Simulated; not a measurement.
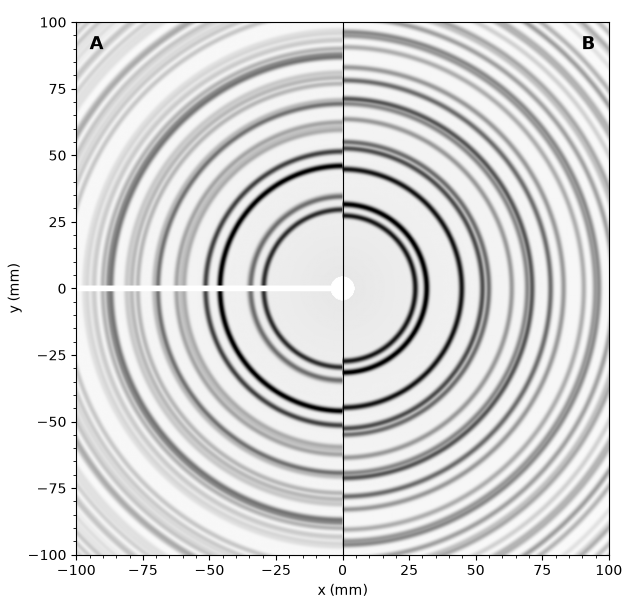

Simulated X-ray powder rings on a flat area detector normal to the beam: λ = 0.2066 Å, sample-to-detector distance 440 mm, axes in mm from the beam centre, beam polarised horizontally, for a fine-grained powder without texture. Kinematic intensities with B = 0.3 Å² for all atoms, without absorption; brightness goes as intensity to the power 0.5, clipped at the top. Reflections closer than the ring width show as one ring. The left and right halves show two different samples, each scaled to its strongest ring.

Structure 1:
```cif
data_structure
_symmetry_space_group_name_H-M 'P 1'
_symmetry_Int_Tables_number 1
_cell_length_a 5.7656
_cell_length_b 5.7656
_cell_length_c 5.7656
_cell_angle_alpha 90.000
_cell_angle_beta 90.000
_cell_angle_gamma 90.000
_cell_volume 191.66
loop_
_atom_site_label
_atom_site_type_symbol
_atom_site_fract_x
_atom_site_fract_y
_atom_site_fract_z
_atom_site_occupancy
Eu1 Eu 0.00000 0.50000 0.00000 1
S1 S 0.00000 0.00000 0.00000 1
Eu2 Eu 0.00000 0.00000 0.50000 1
S2 S 0.00000 0.50000 0.50000 1
Eu3 Eu 0.50000 0.50000 0.50000 1
S3 S 0.50000 0.00000 0.50000 1
Eu4 Eu 0.50000 0.00000 0.00000 1
S4 S 0.50000 0.50000 0.00000 1
```

Structure 2:
Space group P6_3/mmc (No. 194). a = 3.553 Å, b = 3.553 Å, c = 5.191 Å, α = 90.00°, β = 90.00°, γ = 120.00°
```tsv
atom	site	symmetry	x	y	z
Cu	2a	-3m.	0.0000	0.0000	0.0000
S	2c	-6m2	0.3333	0.6667	0.2500
```

Origins: 1, the geometry relaxed at fixed volume with DFT PBEsol, scalar-relativistic, plane waves, PAW; the starting structure was generated, so it need not be a known form of this composition; 2, coordinates from a relaxation with DFT PBEsol, scalar-relativistic, plane waves, PAW; the starting structure was generated, so it need not be a known form of this composition.

Q: Which structure gives which half?

A: Half A is structure 2 (CuS): 100 at 29.6 mm (d = 3.08 Å), 101 + 002 at 34.6 mm (d = 2.65 + 2.60 Å), 102 at 46.0 mm (d = 1.984 Å), 110 at 51.4 mm (d = 1.777 Å).
Half B is structure 1 (EuS): 111 at 27.3 mm (d = 3.33 Å), 200 at 31.6 mm (d = 2.88 Å), 220 at 44.8 mm (d = 2.04 Å), 311 at 52.6 mm (d = 1.738 Å).

Wall times: PBEsol fixed-volume relaxation (2 atoms), 18 s; PBEsol cell relaxation (4 atoms), 59 s. They ran on 4 threads (processor not recorded). Launch command: `dft run input.yaml --threads 4 --pin off --max-ram 4096MiB --backend cpu --events-out ev --progress --plain --runs-dir out`. The times give a sense of scale, and aren't a controlled comparison. The program was a development build.
